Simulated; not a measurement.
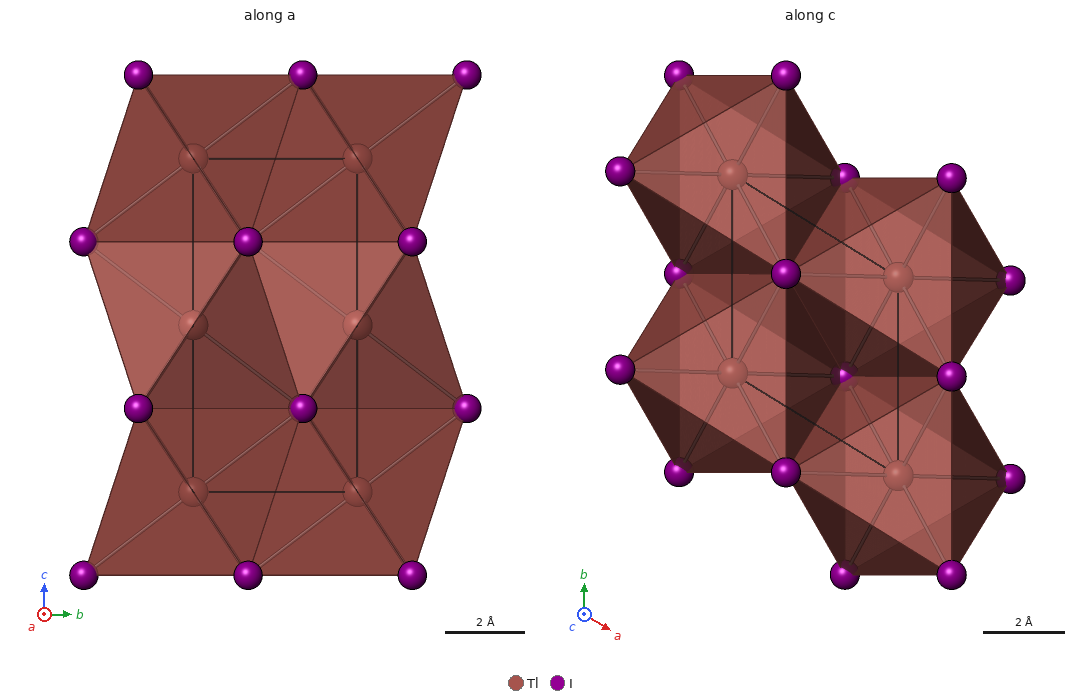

The structure above is drawn in polyhedral style and viewed along the a axis and along the c axis. The parallelepiped is the unit cell. Some neighbours outside the box are added.

TlI, a = 4.87 Å, b = 4.95 Å, c = 8.55 Å, α = 90.00°, β = 90.00°, γ = 121.76°.

Method: DFT, r2SCAN, plane waves, PAW; a kinetic-energy cutoff of 500 eV, a 6×6×4 mesh of k-points, no spin polarisation.

Question: Is the electronic structure metallic or gapped?

Answer: A semiconductor at this level, with a gap of 2.12 eV, direct.

Question: Under what pressure is the structure?

Answer: The computed pressure is 0.0 GPa, close to zero.

Provenance: a structure type filled with these elements by a generator (whether the compound takes this form wasn't checked). The cell was then strained or its atoms displaced on purpose. It was run through an electronic-structure code as a DFT input.

Run time: the r2SCAN single point behind this (4 atoms in its input) took 11 s (wall time) on 4 threads (processor not recorded). The program was a development build.
